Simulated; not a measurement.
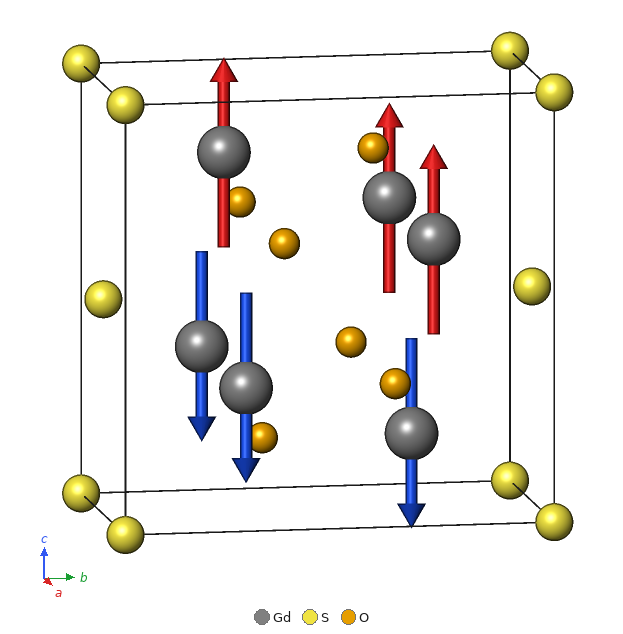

Structure drawing (spheres-only), viewed slightly off an axis. The outline marks the cell (the run's own, in a reduced setting). Arrows are the site magnetic moments above 0.25 μB (those induced on non-metal atoms are left out); longer means larger, and red and blue are up and down (without spin-orbit coupling the axis itself is arbitrary).

This is the state reached for Gd2SO2. Computational set-up: DFT r2SCAN, scalar-relativistic, plane waves, PAW, a cutoff energy of 500 eV, k-points about 0.23 Å⁻¹ apart, Gaussian smearing of 0.05 eV, collinear spins.

Name the magnetic order and give the moments.

Antiferromagnetic (within this cell). Site moments: 2 Gd +6.9 μB and 2 Gd −6.9 μB. The net spin moment of the whole cell is 0.0 μB.

The structure was taken from a structure type known for this compound. Earlier steps of the study may have refined or changed the cell and positions. It went into a calculation with the program.

The r2SCAN single point behind this (10 atoms in its input) took 63 s of wall time on 4 threads of Arm Neoverse V1, with a peak memory of 1.8 GiB. The host was shared with other jobs. The program was a development build.
